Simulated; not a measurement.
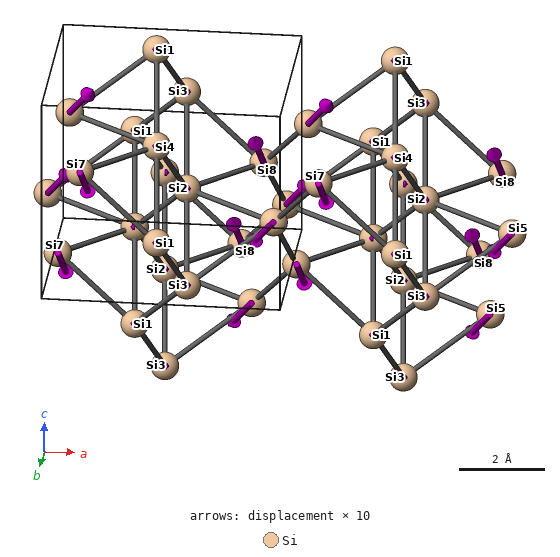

This is a relaxation of solid Si (a generated structure, set up in Pbcm). The starting structure is drawn; purple arrows show the displacements (the part carried along by the change of the cell is left out), 10 times their true length.

Style: ball-and-stick. Shown: the cell of the calculation, repeated 2 × 2 × 1 with one cell outlined, from a free direction.

These are results of DFT PBE, scalar-relativistic, plane waves, PAW, not measurements. (plane-wave cutoff 420 eV; k-point mesh 8 × 8 × 8; occupations gaussian; smearing width 0.1 eV; no spin polarisation; cell and atoms relaxed; force threshold 0.01 eV/Å; at most 80 steps)

Q: What happened in the run?

A: The largest moves relative to the cell, 0.14 Å, are those of Si atoms. The volume changes by +2.6 %, with a 5.690 → 5.923 Å (+4.1 %), b 4.584 → 4.470 Å (−2.5 %), c 5.051 → 5.106 Å (+1.1 %). Some distances before and after: Si–Si 2.553 → 2.520 Å, Si–Si 2.525 → 2.553 Å, Si–Si 2.493 → 2.466 Å, Si–Si 2.430 → 2.417 Å. Bond angles that change, for instance: Si–Si–Si 82.2° → 88.4°, Si–Si–Si 141.3° → 135.3°, Si–Si–Si 85.5° → 90.6°. The space group stays Pbcm (No. 57). After 6 accepted moves (8 points after the start) the energy has fallen by 6.9 meV per atom. The largest force component goes from 0.063 to 0.00061 eV/Å. Pressure: 0.19 GPa at the start and 0.02 GPa at the end. The line search rejected the trial step at point 3 of the run, counted from 0. At 1 point the geometry stayed and the basis and grid were re-selected for the new cell (energy shift of 0.1 meV per atom at most each time). Cost: 3.1 min on 1 thread of Arm Neoverse V2 (shared host), peak memory 0.59 GiB.
